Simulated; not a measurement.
**Hf3ZrTe8: density, localisation and related maps**

```
Zr Hf Te
1.0
     9.94396    0.00000    0.05402
     0.00000    3.96916    0.00000
    -0.42906    0.00000    9.94190
Zr Hf Te
1 3 8
Direct
  0.50000 0.50000 0.50000
  0.74944 0.00000 0.74925
  0.00000 0.50000 0.00000
  0.25056 0.00000 0.25075
  0.79286 0.00000 0.03981
  0.04276 0.50000 0.28980
  0.29019 0.00000 0.54010
  0.54304 0.50000 0.79170
  0.45696 0.50000 0.20830
  0.70981 0.00000 0.45990
  0.95724 0.50000 0.71020
  0.20714 0.00000 0.96019
```

Space group P2/m; a structure generated by program, which may or may not match a known phase; computed pressure about −3 GPa in this cell.

All numbers below come from an electronic-structure code, DFT PBEsol, scalar-relativistic, plane waves, PAW.

In a PAW calculation such maps are meaningful between the atoms, not at the nuclei.

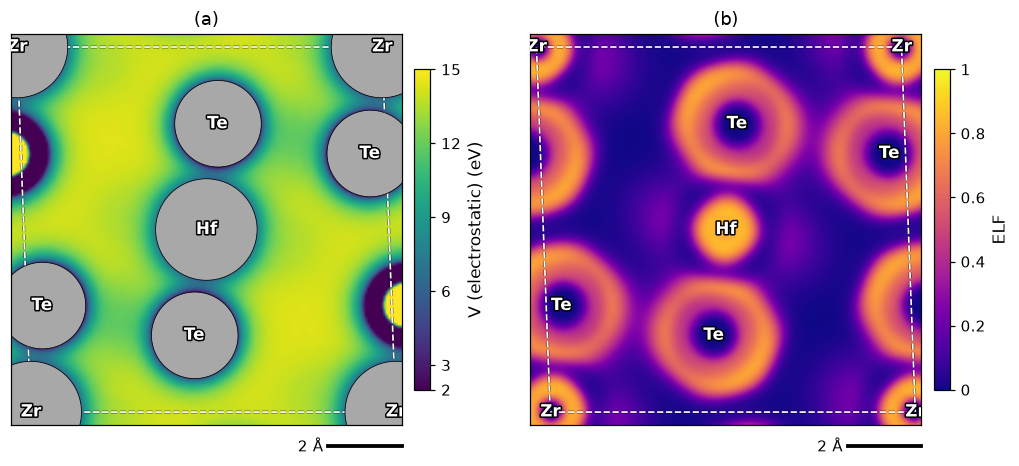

Figure 1. (a) electrostatic potential (local pseudopotential plus Hartree) felt by an electron; (b) ELF on the (010) plane of the conventional cell. Grey discs cover the atomic cores in the potential map.

> Interpret the plot.

The plane passes through Zr, Hf and Te nuclei.
Hf–Te (2.90 Å): the ELF peaks at about 0.70 in the valence shell of Te, 1.3 Å from its nucleus, and is about 0.55 at the midpoint.
Zr–Te (2.92 Å): the ELF peaks at about 0.70 in the valence shell of Te, 1.3 Å from its nucleus, and is about 0.55 at the midpoint.
The features right at Zr and Hf lie inside the PAW spheres, where the map follows smoothed inner orbitals and isn't to be read closely.
Outside the cores the potential energy rises away from the atoms and is highest about 2.8 Å from the nearest atoms; its zero is arbitrary.

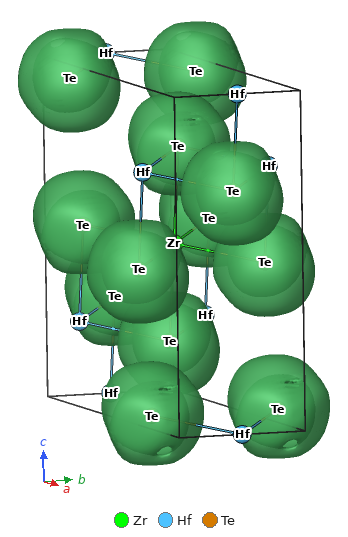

Figure 2. Isosurface of the ELF at 0.6 (green), seen slightly off an axis. Only the valence region is drawn (cores and ρ < 0.01 e/Å³ removed). Sticks mark near contacts.

> Where are the electrons localised?

At this value the surface marks out eight regions wrapped around Te (the valence shell of each), counted in one cell of 12 atoms. Regions shared between cells count once. Along the contacts the grid gives the following. Hf–Te (2.89 Å): the ELF peaks at about 0.70 in the valence shell of Te, 1.3 Å from its nucleus, and is about 0.55 at the midpoint.

> Metal or insulator at this level of theory?

It has no gap at the Fermi level at this level of theory.

The PBEsol single point behind this (12 atoms in its input) took 4.5 min (wall time) on 4 threads of Intel Xeon at 2.5 GHz (Skylake/Cascade Lake), with a peak memory of 4 GiB. Launch command: `dft run input.yaml --threads 4 --pin off --max-ram 8192MiB --backend cpu --events-out ev --progress --plain --runs-dir out`. The host was shared, and the program was a development build.
